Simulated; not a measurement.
**Band-structure calculation of La**

- system: La (1 atom in the cell)
- method: DFT, PBEsol, PAW with the program's default frozen-core files, scalar-relativistic, no spin polarisation

It belongs to a series of runs on one base structure; here: functional pbesol, PAW files. Figures and captions count atoms from 1; the log counts them from 0 in places.

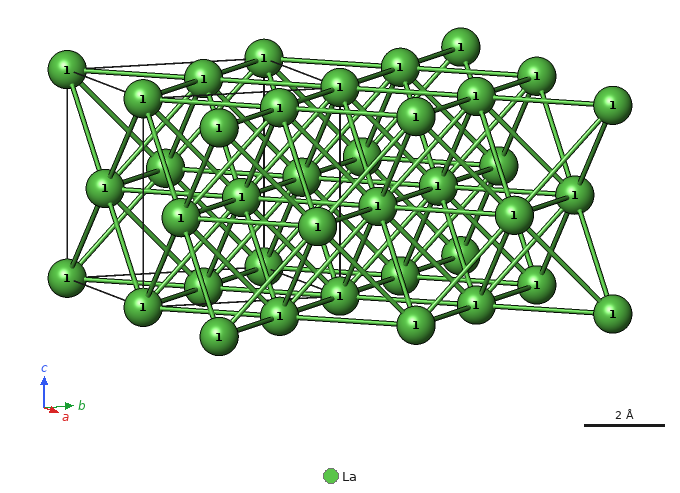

Fig. 1: The structure (ball-and-stick view of the cell 4 times as large as that of the calculation, set on its symmetry axes, repeated 2 × 2 × 1, seen slightly off an axis; atoms are numbered from 1 in the order of the input). Near neighbours in the crystal (not all of them lie inside the picture): La has 12 La at 3.74 Å.

The input
```yaml
crystal:
  lattice:
    - [0.0, 2.6410547414, 2.6410547414]
    - [2.6410547414, 0.0, 2.6410547414]
    - [2.6410547414, 2.6410547414, 0.0]
  atoms:
    - { symbol: La, position: [0.0, 0.0, 0.0] }
kpoints:
  mp_grid: { grid: [13, 13, 13] }
  band_path:
    path:
      - [0.0, 0.0, 0.0]
      - [0.5, 0.0, 0.5]
      - [0.625, 0.25, 0.625]
      - [0.375, 0.375, 0.75]
      - [0.0, 0.0, 0.0]
      - [0.5, 0.5, 0.5]
      - [0.5, 0.25, 0.75]
      - [0.5, 0.0, 0.5]
    npoints: 5
scf:
  occupations: { method: fermi_dirac, width: 0.08 }
hamiltonian:
  xc: pbesol
  pseudopotentials: { kind: paw }
output:
  forces: true
  stress: true
  eigenvalues: true
  efg: { contact_densities: true }
  write_density: true
  write_potential: true
  elf: true
  volumetric_format: npy
```

Run on 1 thread of an Arm (aarch64) CPU, shared host.

Command:
```bash
dft run input.yaml --threads 1 --pin off --max-ram 2048MiB --backend cpu --events-out ev --progress --plain --runs-dir out
```

What the program printed
```
La: output.efg is read without spin–orbit coupling, which moves field gradients at and beside such atoms by some per cent and up to a factor of two; PAW files take it under magnetization.noncollinear and magnetization.spin_orbit
Engine: dft, aarch64-unknown-linux-gnu
Pseudopotentials: kind: paw
Pseudopotential: La, paw, valence charge 11, recommended cutoff 420 eV (normal), La.paw
Functional definition: PBEsol
  exchange = pbesol_x
  correlation = pbesol_c
Crystal: 1 atoms, lattice volume = 36.844 Å³
Basis set: ecut = 420 eV, 725 PW (Γ), exchange–correlation on 50×50×50 points (8 copies of the dense FFT grid, shifted against one another)
Bands: 10, of which v1, the nominal top of the filled ones, is band 6 counted from 1 (5 counted from 0)
Symmetry: 48 space group operations
Space group: Fm-3m (ITA 225), of the structure as read, at distance tolerance 3.3e-5 Å
k-points: 84 of 2197
Non-local potential: La, projectors of the file, l = 0: 3, l = 1: 2, l = 2: 2, l = 3: 3
PAW form: soft (Blöchl's): semilocal exchange-correlation on the pseudo side does not see the compensation charge
PAW frozen core: La, regenerated for the run's functional, and the local potential with it (the file was generated under x = pbe(κ = 0.804, μ = 0.2195149727645171), c = pbe(β = 0.06672455060314922))
PAW one-centre angular grid: La, 590 points (default); XC on 64 Gauss nodes
Initial density: superposition of atomic densities (neutral atoms: chi_scale 0, normalization atom), corrected by the library's trained network
Initial wavefunctions: pseudopotential atomic-orbital guess
Functional: x = pbesol(κ = 0.804, μ = 0.12345679012345678), c = pbesol(β = 0.046)
SCF iter   1: F=—  HF=-6161.276216 eV  |F-HF|=—  |Δ(HF+E_count)|=         —  Δρ=4.29e-3  dr2=9.34e-3  ethr=1.77e-3  ⟨swp⟩=4.1  Hψ=3930  notcnv=0
preconditioner: auto → none  [metal: Δε(μ)=0.029 eV  Ē_g=12.661 eV  σ=0.080 eV  W_gap=0.09  n_scr=8 (ndim 8)  ℏωp=18.4 eV  f_vac=0.000  D(μ)=1.96/eV (n_scr^D=14)  sad-step TF]
SCF iter   2: F=—  HF=-6161.275247 eV  |F-HF|=—  |Δ(HF+E_count)|=   9.69e-4  Δρ=2.84e-3  dr2=4.45e-3  ethr=8.49e-5  ⟨swp⟩=1.6  Hψ=1583  notcnv=0
SCF iter   3: F=—  HF=-6161.274367 eV  |F-HF|=—  |Δ(HF+E_count)|=   8.80e-4  Δρ=4.77e-4  dr2=8.49e-5  ethr=4.05e-5  ⟨swp⟩=1.5  Hψ=998  notcnv=0
SCF iter   4: F=—  HF=-6161.274344 eV  |F-HF|=—  |Δ(HF+E_count)|=   2.24e-5  Δρ=1.90e-4  dr2=4.57e-6  ethr=7.72e-7  ⟨swp⟩=2.0  Hψ=1270  notcnv=0
SCF iter   5: F=—  HF=-6161.274345 eV  |F-HF|=—  |Δ(HF+E_count)|=   1.02e-6  Δρ=5.05e-5  dr2=2.48e-7  ethr=4.15e-8  ⟨swp⟩=2.4  Hψ=1275  notcnv=0
SCF iter   6: F=-6161.274346 eV  HF=-6161.274346 eV  |F-HF|=3.46e-10  |Δ(HF+E_count)|=   1.57e-7  Δρ=2.78e-6  dr2=1.43e-9  ethr=9.09e-10  ⟨swp⟩=8.8  Hψ=5685  notcnv=0
SCF 1 converged in 6 iterations: F = -6161.274346 eV  dr2 = 1.43e-9
  greatest PAW one-centre occupation: 0.974 electrons in one spin orbital (limit 2), on the La atom at site 0 (counted from 0), in its partial waves of l = 0
```

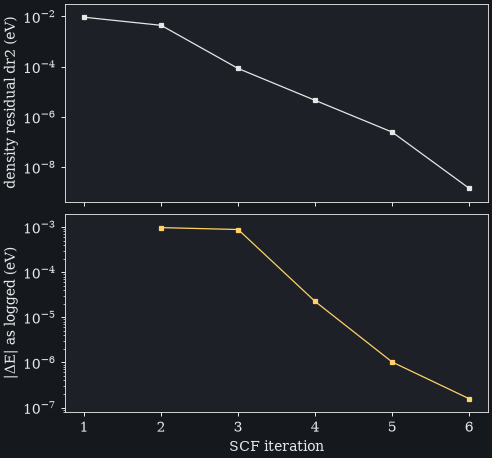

Fig. 2: Convergence of the self-consistent field: density residual dr2 and size of the energy change against the SCF iteration. The residual falls at every step.

```
NSCF: frozen V_eff on 36 k-points
SCF converged after 6 iterations
Free energy (F): -6161.274346 eV
Harris-Foulkes:  -6161.274346 eV  (|F-HF|=3.46e-10)
Internal energy: -6161.234289 eV  (E = F + TS)
E sigma→0 (E₀):  -6161.254317 eV
Entropy (-TS):   -0.040056 eV (-40.056 meV/atom)
Fermi energy:    10.994752 eV
--- Per-component energies (eV) ---
  E_band       = -45.195838
  E_kinetic    = 192.824612
  E_local      = -333.019649  (includes V_loc(G=0)·N_el)
  E_nonlocal   = 96.313085
  E_hartree    = 104.975916
  E_xc         = -138.111951
  E_vxc        = -146.944678  (∫ρ·V_xc dr)
  E_paw        = -5328.204306  (= ΣΔE_a)
  E_vpaw       = -64.320496  (= ΣTr[D̂ρ^β])
  E_aug_tail   = -0.000000  (compensation charges beyond the density's cutoff)
  E_ewald      = -756.181505
  E_core_change = 0.169509  (= ΣΔE_core)
  E_smearing   = -0.040056  (= −TS)
  E_closure    = 0.000000  (closes the sum)
  Σ components = -6161.274346   (vs F -6161.274346, Δ=0.00e0)
--- Forces (eV/Å), atoms counted from 1 ---
  atom   1  La     0.00000000     0.00000000    -0.00000000
  max |Σ_I F_I| component: 1.34e-32 eV/Å
--- Stress (GPa, compression-positive) ---
       -2.136883      -0.000000       0.000000
        0.000000      -2.136883      -0.000000
       -0.000000      -0.000000      -2.136883
  P = ⅓ Tr σ = -2.1369 GPa (-21.369 kbar)
--- PAW observables at the nuclei: V_zz in 10²¹ V/m², potentials from the cell's mean, atoms counted from 1 ---
  atom   1  La V_zz =    +0.000000   η = 0.0000   by run symmetry: forbidden
            electrostatic potential = -9876.189368 V   contact ρ = 2244073.031162 e/Å³
--- Band table (eV; the first three rows and the last of 84) ---
  k-point 0: bands = ["-21.8208", "-4.7406", "-4.7406", "-4.7406", "7.7622", "12.2379", "12.4941", "12.4941", "12.4941", "12.7286"]
  k-point 1: bands = ["-21.8095", "-4.8342", "-4.7514", "-4.7514", "7.9436", "11.9267", "12.5073", "12.5073", "12.6594", "12.7328"]
  k-point 2: bands = ["-21.7780", "-5.0846", "-4.7812", "-4.7812", "8.4212", "11.5716", "12.5212", "12.5212", "12.6150", "12.7422"]
  k-point 83: bands = ["-21.5525", "-5.7458", "-5.6264", "-5.2638", "10.1885", "11.2072", "11.5942", "12.3428", "12.8597", "12.8632"]
```

File rho_z.tsv
```
# z_ang	rho[e/angstrom^3]
# format = dft-planar-average/11
# lattice	0.000000000	2.641054741	2.641054741
# lattice	2.641054741	0.000000000	2.641054741
# lattice	2.641054741	2.641054741	0.000000000
# sites	1
# site	57	0.000000000	0.000000000	0.000000000
0.000000	5.140273e-1
0.149401	5.091903e-1
0.298801	4.942030e-1
0.448202	4.673474e-1
0.597602	4.262133e-1
0.747003	3.706315e-1
0.896404	3.057768e-1
1.045804	2.413588e-1
1.195205	1.867781e-1
1.344606	1.467527e-1
1.494006	1.208841e-1
1.643407	1.061802e-1
1.792807	9.966033e-2
1.942208	9.966033e-2
2.091609	1.061802e-1
2.241009	1.208841e-1
2.390410	1.467527e-1
2.539810	1.867781e-1
2.689211	2.413588e-1
2.838612	3.057768e-1
2.988012	3.706315e-1
3.137413	4.262133e-1
3.286814	4.673474e-1
3.436214	4.942030e-1
3.585615	5.091903e-1
```

File v_z.tsv
```
# z_ang	v_es[eV]	v_tot[eV]
# format = dft-planar-average/11
# xc	pbesol
# density_cutoff_ev	1680
# datasets	La=:simpson_from_first_knot:soft:shift=-1232590
# lattice	0.000000000	2.641054741	2.641054741
# lattice	2.641054741	0.000000000	2.641054741
# lattice	2.641054741	2.641054741	0.000000000
# sites	1
# site	57	0.000000000	0.000000000	0.000000000
0.000000	-1.325204e0	-1.305114e1
0.149401	-1.289857e0	-1.296944e1
0.298801	-1.064161e0	-1.260687e1
0.448202	-4.053294e-1	-1.171134e1
0.597602	8.372754e-1	-1.011846e1
0.747003	2.644440e0	-7.851604e0
0.896404	4.785422e0	-5.171039e0
1.045804	6.908446e0	-2.487294e0
1.195205	8.681717e0	-1.868847e-1
1.344606	9.972014e0	1.558891e0
1.494006	1.086131e1	2.790223e0
1.643407	1.141973e1	3.551765e0
1.792807	1.168951e1	3.904476e0
1.942208	1.168951e1	3.904476e0
2.091609	1.141973e1	3.551765e0
2.241009	1.086131e1	2.790223e0
2.390410	9.972014e0	1.558891e0
2.539810	8.681717e0	-1.868847e-1
2.689211	6.908446e0	-2.487294e0
2.838612	4.785422e0	-5.171039e0
2.988012	2.644440e0	-7.851604e0
3.137413	8.372754e-1	-1.011846e1
3.286814	-4.053294e-1	-1.171134e1
3.436214	-1.064161e0	-1.260687e1
3.585615	-1.289857e0	-1.296944e1
```

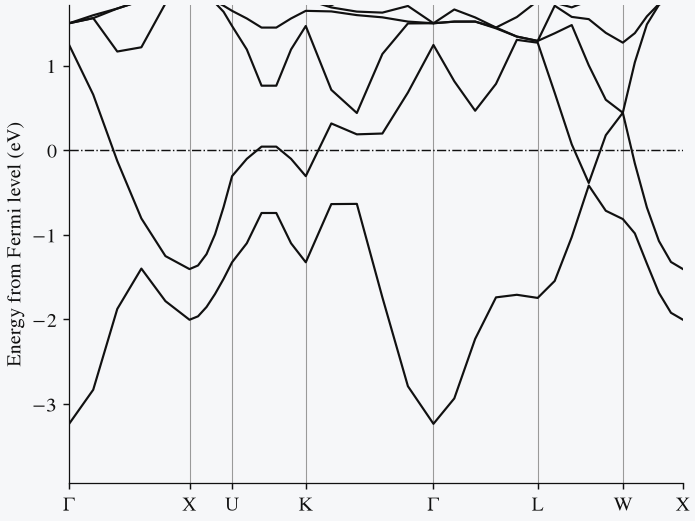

Fig. 3: Band structure along Γ–X–U–K–Γ–L–W–X, with energies from the Fermi level. Bands cross the Fermi level: a metal at this level of theory.

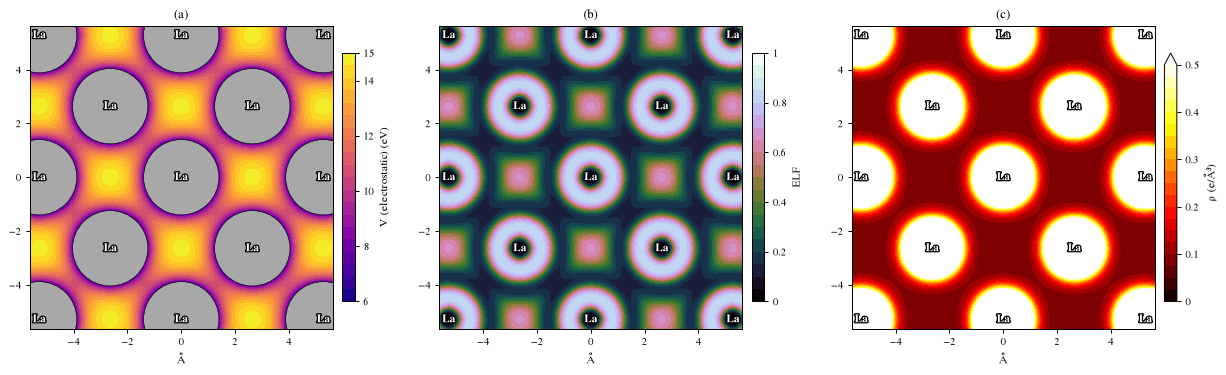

Fig. 4: (a) electrostatic potential energy of an electron; (b) ELF; (c) valence electron density on the (010) plane of the conventional cell. Grey discs, where drawn, cover atomic cores. The section cuts through La sites. La–La (3.74 Å): ρ is about 0.1 e/Å³ halfway; the ELF is about 0.15 at the midpoint (no shared electron pair). Away from the nuclei the density in this plane falls to 0.08 e/Å³ at its lowest.  The strong features right at La lie inside the PAW spheres (semicore, d or f shells) and say nothing about bonding. Outside the cores the potential energy rises away from the atoms and is highest about 2.6 Å from the nearest atoms; outside the discs it spans about 8 eV, and its zero is arbitrary. The plotted fields are those of the smooth pseudo-waves, so they aren't physical inside the PAW spheres.

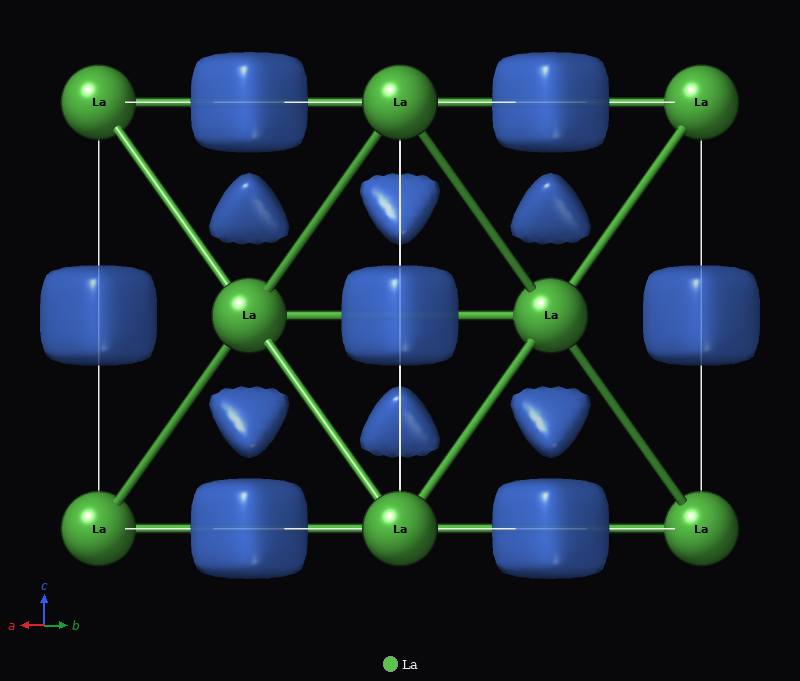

Fig. 5: Isosurface of the ELF at 0.4 (blue), seen along [110]. Only the valence region is drawn (cores and ρ < 0.01 e/Å³ removed). Sticks mark near contacts. The outline is the cell set on symmetry axes. Along the contacts the grid gives the following. La–La (3.74 Å): the ELF is about 0.15 at the midpoint (no localised pair between them).

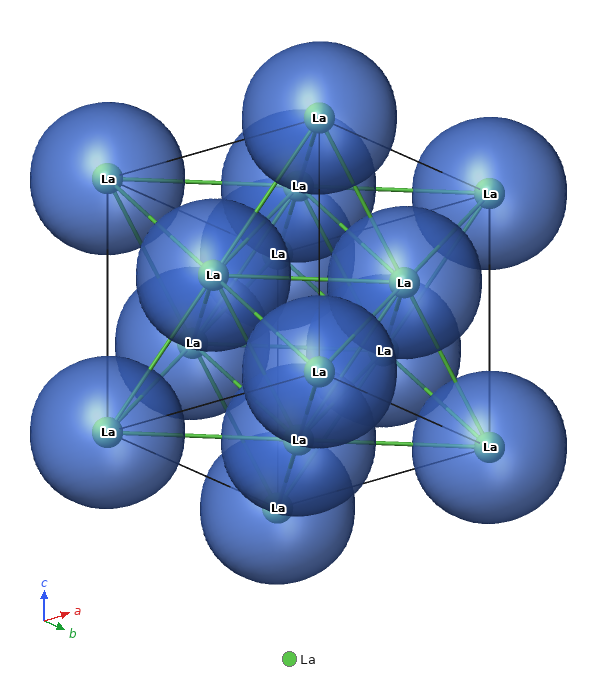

Fig. 6: Isosurface of the valence pseudo-density at 0.15 e/Å³ (blue), seen at an oblique angle. Sticks mark near contacts. The outline is the cell set on symmetry axes. At this value the density breaks into separate islands; it holds about 80 % of the electrons treated as valence (semicore included). It is pinched off along the La–La (3.74 Å) contacts. On the grid the lowest density along these lines, outside the cores, is 0.1 e/Å³ (La–La, 3.74 Å).

Key numbers

| quantity | value |
| --- | --- |
| outcome | converged |
| space group (tolerance 0.01 Å) | Fm-3m (225) |
| electrons treated | 11 |
| free energy | −6161.2743 eV |
| Fermi energy | 10.995 eV |
| pressure | −2.14 GPa |
| field gradient V_zz (10²¹ V/m²) | zero at all sites |
| electronic character | metal |
| largest force (length of the vector) | under 0.001 eV/Å |
| wall time | 5.2 s |
| peak memory | 0.38 GiB |

Notes

Warnings of the run: the field gradients leave out spin–orbit coupling.
